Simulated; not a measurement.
**A series of single points on ZrO₂**

System: ZrO₂ (Fm-3m, 3 atoms in the cell).
Method: DFT PBEsol, scalar-relativistic, plane waves, PAW, no spin polarisation.

The 7 runs differ only in the geometry, by an even scaling of the cell at fixed fractional positions.

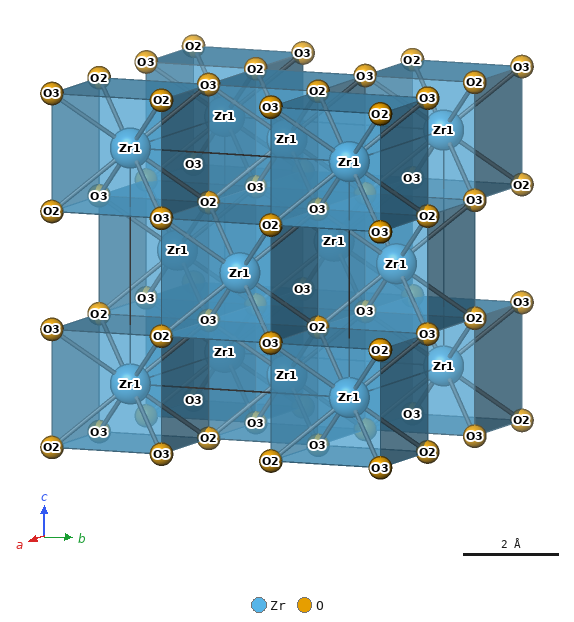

Figure 1. The structure of run 4 (polyhedral view of the cell 4 times as large as that of the calculation, set on its symmetry axes, seen slightly off an axis; polyhedra are completed across the faces of the cell; atoms are numbered from 1 in the order of the input).

### Input of run 4
```yaml
crystal:
  lattice:
    - [0.0, 2.5320217208, 2.5320217208]
    - [2.5320217208, 0.0, 2.5320217208]
    - [2.5320217208, 2.5320217208, 0.0]
  atoms:
    - { symbol: Zr, position: [0.0, 0.0, 0.0] }
    - { symbol: O, position: [0.25, 0.25, 0.25] }
    - { symbol: O, position: [0.75, 0.75, 0.75] }
basis:
  ecutwfc: 420
  ecutrho_ratio: 4
kpoints:
  mp_grid: { grid: [10, 10, 10] }
hamiltonian:
  xc: pbesol
scf:
  occupations: { method: gaussian, width: 0.05 }
output:
  forces: true
  stress: true
  eigenvalues: true
```

Run 3 differs from it as follows:
```diff
-    - [0.0, 2.5320217208, 2.5320217208]
-    - [2.5320217208, 0.0, 2.5320217208]
-    - [2.5320217208, 2.5320217208, 0.0]
+    - [0.0, 2.5244402118, 2.5244402118]
+    - [2.5244402118, 0.0, 2.5244402118]
+    - [2.5244402118, 2.5244402118, 0.0]
```

### Results, with one run withheld

```tsv
run	volume per atom (Å³)	free energy per atom, from the lowest run given (meV)	pressure (GPa)	gap on the mesh (eV)
1	10.389	14.85	11.34	3.43
2	10.606	3.57	5.38	3.38
3	10.725	?	?	?
4	10.822	0.00	0.00	3.33
5	10.969	1.57	−3.33	3.29
6	11.039	3.34	−4.84	3.28
7	11.255	12.85	−9.20	3.22
```

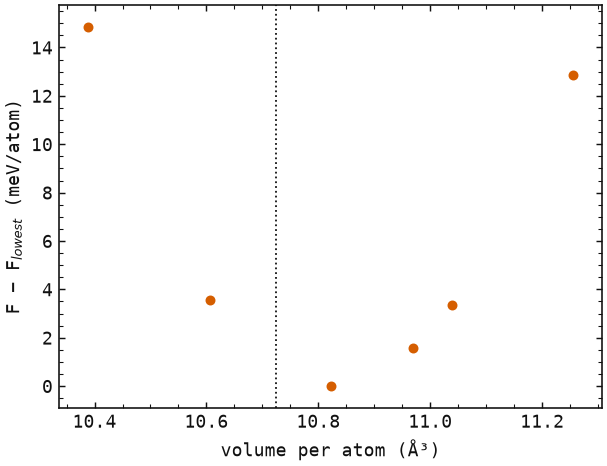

Figure 2. Free energy per atom of the runs given; the dotted line marks run 3.

What should run 3 give?

A cubic polynomial in V^(−2/3) (the Birch–Murnaghan form), fitted to the 6 runs given, misses them by at most 0.01 meV per atom. With x = V^(−2/3) − 0.20416 Å⁻², it reads F = 0.032434 − 213.55 x + 4.6351e+05 x² + 4.6197e+05 x³ (meV per atom). At run 3 it gives 0.71 meV per atom, and the run itself gives 0.71. The slope of the fit gives a pressure −dF/dV of 2.34 GPa there, and the run prints 2.34 GPa. The fit has its minimum at 10.822 Å³ per atom, where V d²F/dV² gives 255 GPa: the bulk modulus at this level, since symmetry fixes the shape and the positions. The gap on the mesh goes, without turning, from 3.43 eV in run 1 to 3.22 eV in run 7; run 3 has 3.35 eV. These are gaps of this functional on this mesh, which can miss the band edges; they aren't the measured gap.

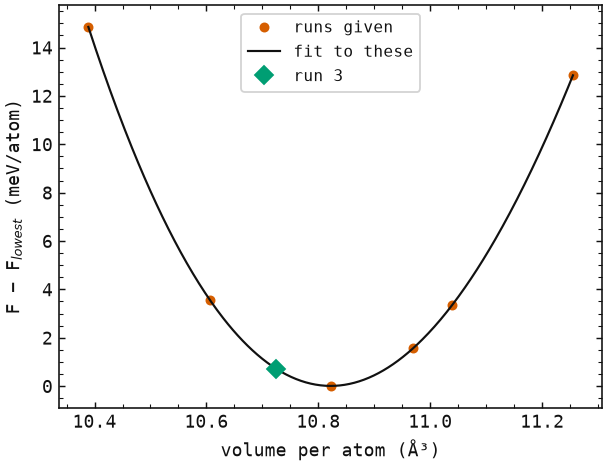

Figure 3. The fit and the withheld run.

### Output, shortened to warnings, some set-up lines, iterations and results (run 3)
```
Basis set: ecut = 420 eV, 609 PW (Γ), exchange–correlation on 48×48×48 points (8 copies of the dense FFT grid, shifted against one another)
Symmetry: 48 space group operations
k-points: 47 of 1000
Initial density: superposition of atomic densities (neutral atoms: chi_scale 0, normalization atom), corrected by the library's trained network
[...]
SCF iter   1: F=—  HF=-5255.644349 eV  |F-HF|=—  |Δ(HF+E_count)|=         —  Δρ=1.66e-2  dr2=7.04e-2  ethr=1.77e-3  ⟨swp⟩=5.6  Hψ=3523  notcnv=0
SCF iter   2: F=—  HF=-5255.635374 eV  |F-HF|=—  |Δ(HF+E_count)|=   8.97e-3  Δρ=1.11e-2  dr2=3.43e-2  ethr=2.93e-4  ⟨swp⟩=2.0  Hψ=1672  notcnv=0
SCF iter   3: F=—  HF=-5255.626332 eV  |F-HF|=—  |Δ(HF+E_count)|=   9.04e-3  Δρ=1.39e-3  dr2=3.99e-4  ethr=1.43e-4  ⟨swp⟩=2.0  Hψ=1231  notcnv=0
SCF iter   4: F=—  HF=-5255.626296 eV  |F-HF|=—  |Δ(HF+E_count)|=   3.64e-5  Δρ=3.71e-4  dr2=1.49e-5  ethr=1.66e-6  ⟨swp⟩=2.0  Hψ=1262  notcnv=0
SCF iter   5: F=—  HF=-5255.626243 eV  |F-HF|=—  |Δ(HF+E_count)|=   5.27e-5  Δρ=4.90e-5  dr2=7.14e-7  ethr=6.21e-8  ⟨swp⟩=2.7  Hψ=1372  notcnv=0
SCF iter   6: F=-5255.626243 eV  HF=-5255.626243 eV  |F-HF|=1.75e-9  |Δ(HF+E_count)|=   1.44e-7  Δρ=6.36e-6  dr2=5.70e-9  ethr=4.17e-10  ⟨swp⟩=5.6  Hψ=3383  notcnv=0
SCF 1 converged in 6 iterations: F = -5255.626243 eV  dr2 = 5.70e-9
SCF converged after 6 iterations
Free energy (F): -5255.626243 eV
Harris-Foulkes:  -5255.626243 eV  (|F-HF|=1.75e-9)
Internal energy: -5255.626243 eV  (E = F + TS)
E sigma→0 (E₀):  -5255.626243 eV
Fermi energy:    14.091354 eV
--- Per-component energies (eV) ---
  E_band       = -53.958882
  E_kinetic    = 688.092798
  E_local      = -1119.448896  (includes V_loc(G=0)·N_el)
  E_nonlocal   = 173.468428
  E_hartree    = 368.272965
  E_xc         = -309.212391
  E_vxc        = -381.367234  (∫ρ·V_xc dr)
  E_paw        = -3203.568353  (= ΣΔE_a)
  E_vpaw       = -151.254891  (= ΣTr[D̂ρ^β])
  E_aug_tail   = 0.005021  (compensation charges beyond the density's cutoff)
  E_ewald      = -1853.472111
  E_core_change = 0.236296  (= ΣΔE_core)
  E_smearing   = -0.000000  (= −TS)
  E_closure    = -0.000000  (closes the sum)
  Σ components = -5255.626243   (vs F -5255.626243, Δ=0.00e0)
--- Forces (eV/Å), atoms counted from 1 ---
  atom   1  Zr    -0.00000000     0.00000000     0.00000000
  atom   2  O     -0.00000000     0.00000000     0.00000000
  atom   3  O     -0.00000000     0.00000000    -0.00000000
  max |Σ_I F_I| component: 3.47e-18 eV/Å
--- Stress (GPa, compression-positive) ---
        2.340421       0.000000      -0.000000
        0.000000       2.340421       0.000000
        0.000000      -0.000000       2.340421
  P = ⅓ Tr σ = 2.3404 GPa (23.404 kbar)
```

Run times: 7 timed runs behind this (PBEsol single point; inputs of 3 atoms) needed 0.79 to 2.1 s of wall time each (median 0.81 s), on 4 threads (processor not recorded). The program was a development build.
